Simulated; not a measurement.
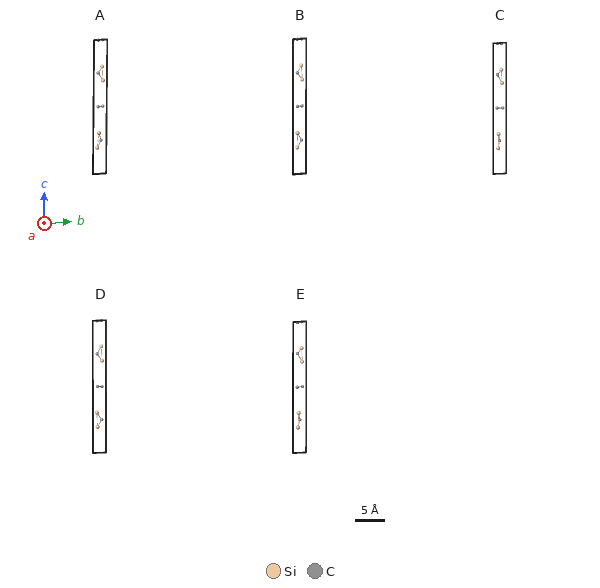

5 geometries from one relaxation of solid Si$_{2}$C$_{3}$ (a generated structure, set up in P1) (coarse preliminary run), in shuffled order. The picture is a ball-and-stick view of the cell of the calculation, seen along the a axis.

Theory: DFT PBE, scalar-relativistic, plane waves, PAW. Settings: plane-wave cutoff 420 eV; k-point mesh 12 × 12 × 1; occupations gaussian; smearing width 0.2 eV; no spin polarisation; cell and atoms relaxed; force threshold 0.025 eV/Å; at most 60 steps.

### Put them in the order of the run, from the start to the converged end.

C, E, A, B, D. They are steps 0, 1, 2, 3, 7, at +612 meV per atom, +303 meV per atom, +59.9 meV per atom, +8.3 meV per atom relative to the last. A C atom moves most relative to the cell: 0.40 Å roughly along +b. By element the largest moves are C 0.40 Å, Si 0.30 Å. Cell: a 2.600 → 2.625 Å (+1.0 %), b 2.578 → 2.625 Å (+1.8 %), c 22.671 → 22.939 Å (+1.2 %), α 87.2° → 87.1°, β 90.7° → 91.3°, γ 118.4° → 120.0°. Volume +2.5 %. Among the contacts that change: C–Si 1.442 → 1.962 Å, C–Si 2.455 → 1.961 Å, C–Si 2.370 → 1.961 Å, C–Si 1.664 → 1.961 Å. Among the angles between lasting bonds that change: Si–C–Si 167.0° → 134.5°, Si–C–Si 160.0° → 134.5°, Si–C–Si 105.2° → 84.0°. The space group stays P1 (No. 1). After 6 accepted moves (7 points after the start) the energy has fallen by 612 meV per atom. Largest force component: 14 eV/Å at the start, 0.015 eV/Å at the end. The pressure goes from 23.48 to 0.14 GPa. The SCF was repeated once at an unchanged geometry on a basis and grid sized afresh for the cell, which shifted the energy by 0.7 meV per atom at most.

Limits of the set-up: without a dispersion correction the spacing of layers or molecules that only dispersion holds together is unreliable.

Time and hardware: the PBE cell relaxation behind this (10 atoms in its input) took 8.5 min of wall time on one thread of Intel Xeon at 2.5 GHz (Skylake/Cascade Lake), with a peak memory of 0.55 GiB. Command: `dft run input.yaml --threads 1 --pin off --max-ram 2560MiB --backend cpu --events-out ev --progress --plain --runs-dir out`. The host was shared with other jobs. The program was a development build.
